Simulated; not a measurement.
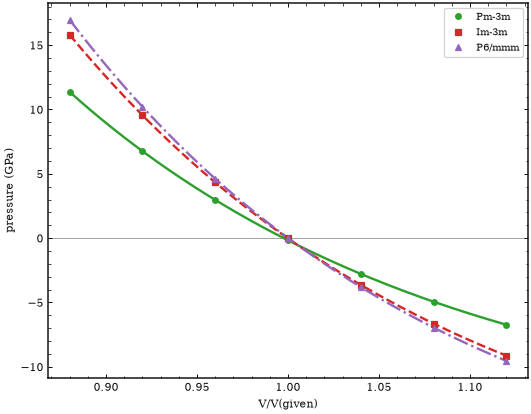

**Figure.** Pressure against V/V(given), with one curve for each structure, for Ti.

Settings that differ: Pm-3m: k mesh 13×13×13; Im-3m: k mesh 15×15×15; P6/mmm: k mesh 9×9×12; V(given) differs: Pm-3m 19.13 Å³/atom, Im-3m 17.70 Å³/atom, P6/mmm 17.56 Å³/atom.

The fitted equilibrium volumes, smallest first, are P6/mmm 17.53, Im-3m 17.61, Pm-3m 19.01 Å³/atom. The fitted bulk moduli, smallest first, are Pm-3m 73, Im-3m 101, P6/mmm 106 GPa. For Pm-3m, the pressure falls from 11.36 GPa at V/V(given) 0.88 to −6.73 GPa at 1.12, and changes sign near 1.00. For Im-3m, the pressure falls from 15.80 GPa at V/V(given) 0.88 to −9.13 GPa at 1.12, and changes sign near 1.00. For P6/mmm, the pressure falls from 16.96 GPa at V/V(given) 0.88 to −9.54 GPa at 1.12, and changes sign near 1.00.

Calculation: plane-wave DFT, scalar-relativistic PAW made under PBE with cores redone for the functional, no dispersion; the given relaxed cell is scaled uniformly, energy at zero smearing counts from the unscaled cell, pressure at the given Fermi-Dirac smearing is positive in compression. Level: BLYP, no spin polarisation.

wave cutoff 420 eV; smearing width 0.1 eV.

Timing: 21 timed runs behind this (BLYP equation of state) took 0.7 to 4.5 s of wall time each (median 0.93 s), on 2 threads of Arm Neoverse V1 (where recorded). Some hosts were shared, so the times are rough. The program was a development build.
